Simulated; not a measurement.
**Al: band-structure calculation**

- system: Al (Fd-3m, 2 atoms in the cell)
- method: DFT, PBEsol, all-electron LAPW, scalar-relativistic, no spin polarisation

It belongs to a series of runs on one base structure; here: functional pbesol. Figures and captions count atoms from 1; the log counts them from 0 in places.

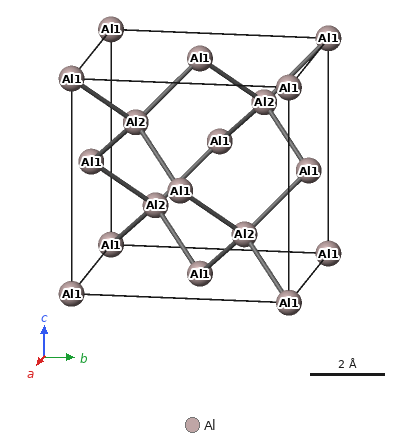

**Figure 1.** The structure as given in the input (ball-and-stick view of the cell 4 times as large as that of the calculation, set on its symmetry axes, seen slightly off an axis; atoms are numbered from 1 in the order of the input).

## Input
```yaml
crystal:
  lattice:
    - [0.0, 3.0233478945, 3.0233478945]
    - [3.0233478945, 0.0, 3.0233478945]
    - [3.0233478945, 3.0233478945, 0.0]
  atoms:
    - { symbol: Al, position: [0.0, 0.0, 0.0] }
    - { symbol: Al, position: [0.25, 0.25, 0.25] }
kpoints:
  mp_grid: { grid: [9, 9, 9] }
  band_path:
    path:
      - [0.0, 0.0, 0.0]
      - [0.5, 0.0, 0.5]
      - [0.625, 0.25, 0.625]
      - [0.375, 0.375, 0.75]
      - [0.0, 0.0, 0.0]
      - [0.5, 0.5, 0.5]
      - [0.5, 0.25, 0.75]
      - [0.5, 0.0, 0.5]
    npoints: 5
scf:
  occupations: { method: fermi_dirac, width: 0.08 }
hamiltonian:
  xc: pbesol
  pseudopotentials: { kind: all_electron, lapw: { basis_error: 0.00025 } }
output:
  forces: true
  stress: true
  eigenvalues: true
```

Launch command:
```bash
dft run input.yaml --threads 1 --pin off --max-ram 2048MiB --backend cpu --events-out ev --progress --plain --runs-dir out
```

## Output
```
LAPW: plane waves up to 7.448 Å⁻¹, error target 2.5e-4 eV per atom; small_component_spin mean_spin; Al in spheres of 1.309 Å, 11 of its electrons in bands, Dirac shells [] (how accurate: hamiltonian.pseudopotentials.lapw.basis_error, Limitations)
Engine: dft, x86_64-unknown-linux-gnu
Pseudopotentials: kind: all_electron
Pseudopotential: Al, LAPW, valence charge 11, lapw/all_electron/scalar/gaussian/Al, Koelling and Harmon's equation, gaussian nucleus
Functional definition: PBEsol
  exchange = pbesol_x
  correlation = pbesol_c
Crystal: 2 atoms, lattice volume = 55.271 Å³
Basis set: ecut = 211.37255589723634 eV, 387 PW (Γ), exchange–correlation at level 2
Bands: 15, of which v1, the nominal top of the filled ones, is band 11 counted from 1 (10 counted from 0)
Symmetry: 48 space group operations
Space group: Fd-3m (ITA 227), of the structure as read, at distance tolerance 3.8e-5 Å
k-points: 35 of 729
Non-local potential: Al, projectors of the file, none
Initial density: superposition of atomic densities (chi_scale 0.1, normalization cell)
Initial wavefunctions: plane waves of lowest kinetic energy (no species holds an atomic orbital)
Functional: x = pbesol(κ = 0.804, μ = 0.12345679012345678), c = pbesol(β = 0.046)
iter 1 solved again at ethr=3.81e-4 eV; its pass at ethr=1.00e-1 eV (dr2=8.38e-2 eV) is discarded
SCF iter   1: F=—  HF=-13187.499046 eV  |F-HF|=—  |Δ(HF+E_count)|=         —  Δρ=1.33e-2  dr2=8.41e-2  ethr=3.81e-4  ⟨swp⟩=3.0  Hψ=3765  notcnv=0
preconditioner: auto → Kerker (q_TF=auto, 2.340 Å⁻¹)  [metal: Δε(μ)=0.075 eV  Ē_g=6.880 eV  σ=0.080 eV  W_gap=0.23  n_scr=14 (ndim 8)  ℏωp=12.2 eV  f_vac=0.000  D(μ)=1.54/eV (n_scr^D=14)]
SCF iter   2: F=—  HF=-13187.498918 eV  |F-HF|=—  |Δ(HF+E_count)|=   1.28e-4  Δρ=8.83e-3  dr2=4.44e-2  ethr=3.81e-4  ⟨swp⟩=2.0  Hψ=1386  notcnv=0
iter 3 solved again at ethr=1.60e-5 eV; its pass at ethr=2.02e-4 eV (dr2=3.53e-3 eV) is discarded
SCF iter   3: F=—  HF=-13187.496021 eV  |F-HF|=—  |Δ(HF+E_count)|=   2.90e-3  Δρ=1.61e-3  dr2=3.51e-3  ethr=1.60e-5  ⟨swp⟩=2.0  Hψ=2446  notcnv=0
SCF iter   4: F=—  HF=-13187.495202 eV  |F-HF|=—  |Δ(HF+E_count)|=         —  Δρ=6.08e-4  dr2=4.73e-4  ethr=1.59e-5  ⟨swp⟩=2.0  Hψ=1386  notcnv=0
the basis was enlarged: its passes take 275.5 KiB over the memory plan, 1 of 1 planned eigensolver slots
SCF iter   5: F=—  HF=-13187.495115 eV  |F-HF|=—  |Δ(HF+E_count)|=   8.70e-5  Δρ=2.76e-4  dr2=6.06e-5  ethr=2.15e-6  ⟨swp⟩=2.0  Hψ=1386  notcnv=0
SCF iter   6: F=—  HF=-13187.495144 eV  |F-HF|=—  |Δ(HF+E_count)|=   2.95e-5  Δρ=4.43e-5  dr2=1.52e-6  ethr=2.75e-7  ⟨swp⟩=2.9  Hψ=1430  notcnv=0
SCF iter   7: F=-13187.495145 eV  HF=-13187.495145 eV  |F-HF|=1.08e-8  |Δ(HF+E_count)|=   7.42e-7  Δρ=4.91e-6  dr2=7.86e-9  ethr=6.92e-9  ⟨swp⟩=3.0  Hψ=1501  notcnv=0
SCF 1 converged in 7 iterations: F = -13187.495145 eV  dr2 = 7.86e-9
```

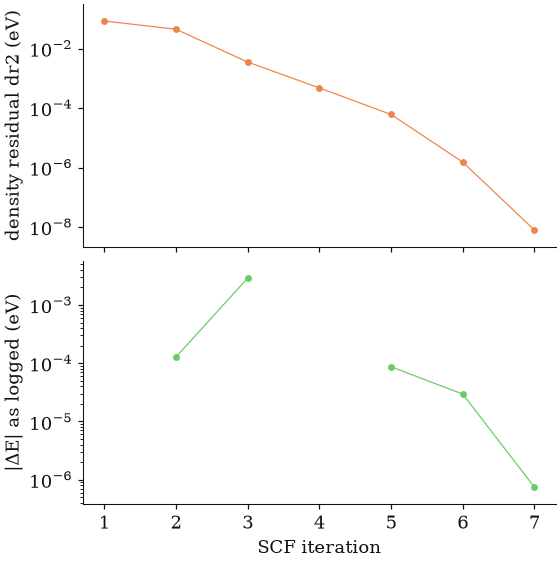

**Figure 2.** Convergence of the self-consistent field: density residual dr2 and size of the energy change against the SCF iteration. The residual falls at every step.

```
NSCF: frozen V_eff on 36 k-points
SCF converged after 7 iterations
Free energy (F): -13187.495145 eV
Harris-Foulkes:  -13187.495145 eV  (|F-HF|=1.08e-8)
Internal energy: -13187.462583 eV  (E = F + TS)
E sigma→0 (E₀):  -13187.478864 eV
Entropy (-TS):   -0.032562 eV (-16.281 meV/atom)
Fermi energy:    3.819291 eV
--- Per-component energies (eV) ---
  E_band       = -1116.849361
  E_kinetic    = 13210.652822
  E_xc         = -983.581488
  E_electrostatic = -25414.533916  (all electrons and nuclei)
  E_smearing   = -0.032562  (= −TS)
  E_closure    = 0.000000  (closes the sum)
  E_atoms      = -13180.977686  (free atoms, spherical and without spin; not in F)
  Σ components = -13187.495145   (vs F -13187.495145, Δ=0.00e0)
  Basis errors (estimates in eV, not in F): energy 1.1e-4 per atom: plane waves 1.0e-4 (6.0e-5 summed), levels above the bands 1.0e-30, relativity 2.1e-9, radial functions 8.8e-6, core shells 2.6e-15; eigenvalues (radial functions only) 2.2e-7; not estimated: angular momenta, meshes, grids; target (lapw.basis_error) 2.5e-4; muffin-tin radii Al 1.309 Å
--- Forces (eV/Å), atoms counted from 1 ---
  atom   1  Al    -0.00000000    -0.00000000     0.00000000
  atom   2  Al    -0.00000000     0.00000000    -0.00000000
  max |Σ_I F_I| component: 1.85e-17 eV/Å
--- Stress (GPa, compression-positive) ---
       -1.021980       0.000000       0.000000
        0.000000      -1.021980      -0.000000
        0.000000      -0.000000      -1.021980
  P = ⅓ Tr σ = -1.0220 GPa (-10.220 kbar)
--- Band table (eV; the first three rows and the last of 35) ---
  k-point 0: bands = ["-98.7999", "-98.7931", "-60.4852", "-60.4852", "-60.4852", "-60.4669", "-60.4669", "-60.4669", "-4.0420", "5.9260", "5.9260", "5.9260", "7.7483", "7.7483", "7.7483"]
  k-point 1: bands = ["-98.7997", "-98.7932", "-60.4854", "-60.4854", "-60.4850", "-60.4671", "-60.4667", "-60.4667", "-3.9061", "4.7684", "5.7072", "5.7072", "7.8009", "8.0641", "8.0641"]
  k-point 2: bands = ["-98.7993", "-98.7936", "-60.4858", "-60.4858", "-60.4845", "-60.4676", "-60.4663", "-60.4663", "-3.5052", "3.0056", "5.3415", "5.3415", "7.4748", "8.4707", "8.4707"]
  k-point 34: bands = ["-98.7969", "-98.7960", "-60.4882", "-60.4878", "-60.4776", "-60.4745", "-60.4643", "-60.4640", "-0.8689", "0.1051", "2.2439", "2.8098", "8.6059", "8.6432", "9.4403"]
```

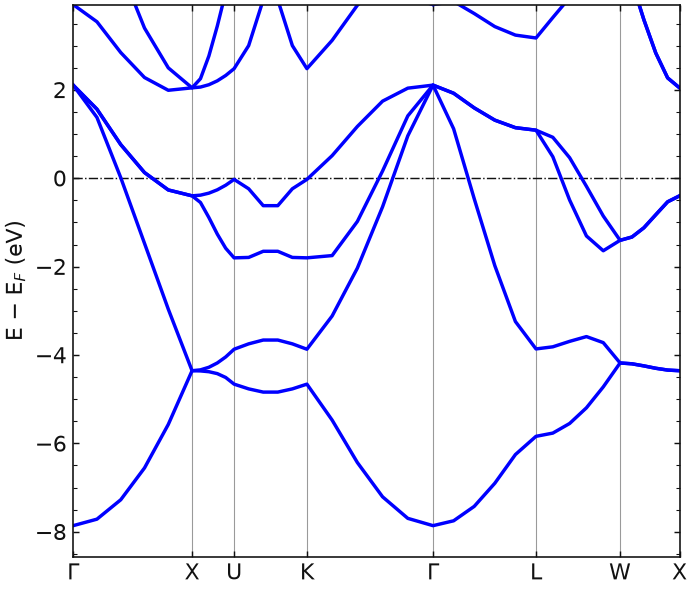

**Figure 3.** Band structure along Γ–X–U–K–Γ–L–W–X, with energies from the Fermi level. Bands cross the Fermi level: a metal at this level of theory.

## Results in brief

| quantity | value |
| --- | --- |
| outcome | converged |
| space group (tolerance 0.01 Å) | Fd-3m (227) |
| electrons in bands | 22 |
| free energy | −13187.4951 eV |
| Fermi energy | 3.819 eV |
| pressure | −1.02 GPa |
| electronic character | metal |
| largest force (length of the vector) | under 0.001 eV/Å |
| hardware | 1 thread of an x86-64 CPU, shared host |
| wall time | 5.8 s |
| peak memory | 0.28 GiB |
